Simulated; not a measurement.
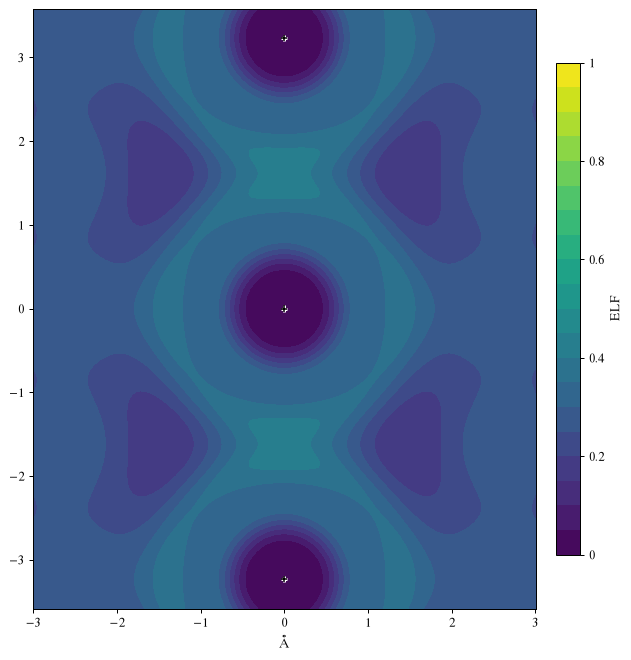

The ELF on a plane through atoms (crosses mark nuclei in the plane).

These are results of DFT, PBEsol, plane waves (420 eV) with PAW, scalar-relativistic, not measurements.

Candidates:
A. As, a = 2.93 Å, b = 2.93 Å, c = 9.89 Å, α = 90.00°, β = 90.00°, γ = 120.00°. Space group P6₃/mmc; set up as As, dhcp; a generated structure, not necessarily the stable one; a base cell at its own volume.
B. Sn, a = 5.31 Å, b = 5.31 Å, c = 3.23 Å, α = 90.00°, β = 90.00°, γ = 120.00°. Space group P6/mmm; set up as Sn, omega (AlB2-type); a generated structure, not necessarily the stable one.

**Which system is this?**

Candidate B: Sn on the (100) plane of the conventional cell, which holds Sn. Sn–Sn (3.23 Å): the ELF is about 0.40 at the midpoint.

Cost: of two timed runs behind this (inputs of 3 to 4 atoms), the shorter took 5.7 s of wall time and the longer 7.4 s, on 2 threads of Arm Neoverse V1. Of these: PBEsol equation of state, 7.4 s. The hosts were shared, and the program was a development build.
